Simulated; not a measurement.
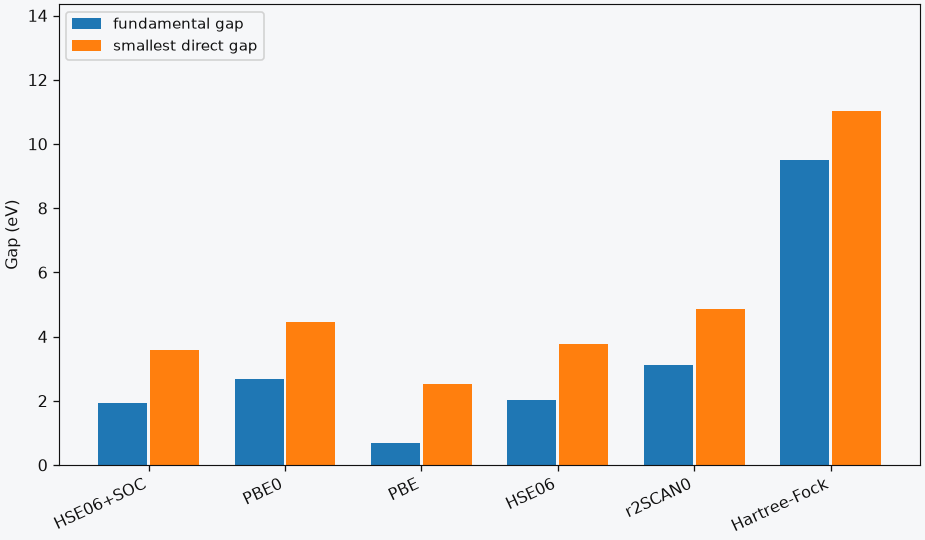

Gaps of AgBr, space group Fm-3m (No. 225), 2 atoms in the cell, rocksalt type, at several levels of theory on one cell (plane waves and PAW; edges over the mesh and the special points).

Q: How does the gap depend on the level, and does its kind change?

A: In rising order: PBE 0.68 eV, HSE06+SOC 1.93 eV, HSE06 2.03 eV, PBE0 2.69 eV, r2SCAN0 3.11 eV and Hartree-Fock 9.52 eV. It is indirect at every level.

Time and hardware: 6 timed runs behind this (inputs of 2 atoms) took 0.37 to 19 s of wall time each (median 14 s), on 4 threads of AMD EPYC 9R45 (Zen 5). The hosts were shared with other jobs. The program was a development build.
